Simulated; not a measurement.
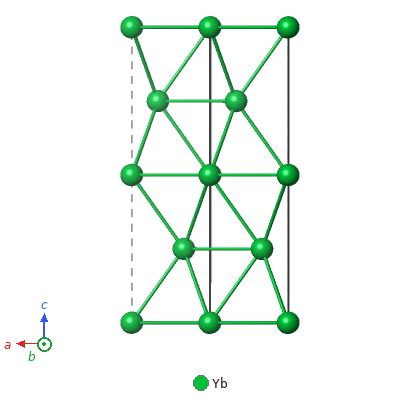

Yb, space group P6_3/mmc (No. 194), a = 3.755 Å, b = 3.755 Å, c = 12.258 Å, α = 90.00°, β = 90.00°, γ = 120.00°. Origin: the end point of a relaxation with the program, DFT, BLYP, plane waves (420 eV) with PAW, scalar-relativistic; the starting structure was generated, so it need not be a known form of this composition. Forms under 0.4 % of the area are left out.

> What shape follows from the Bravais–Friedel–Donnay–Harker rule?

The forms computed, by share of the surface:

```csv
form,faces,d (Å),share of area (%)
{002},2,6.129,44.9
{100},6,3.252,27.6
{101},12,3.143,27.5
```

Widths along a, b and c stand as 1.00 : 1.00 : 0.46.

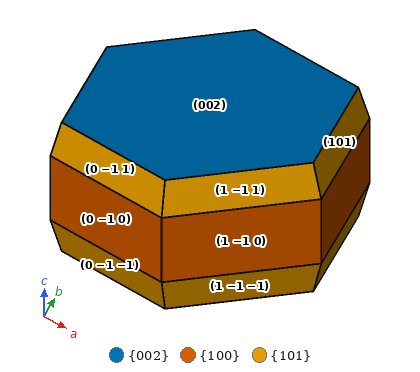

The computed shape, faces indexed. The rule is geometric and ignores bonding and growth conditions.

The BLYP relaxation behind this (4 atoms in its input) took 39 s on 2 threads of Intel Xeon Platinum 8375C (Ice Lake). The host was shared with other jobs. The program was a development build.
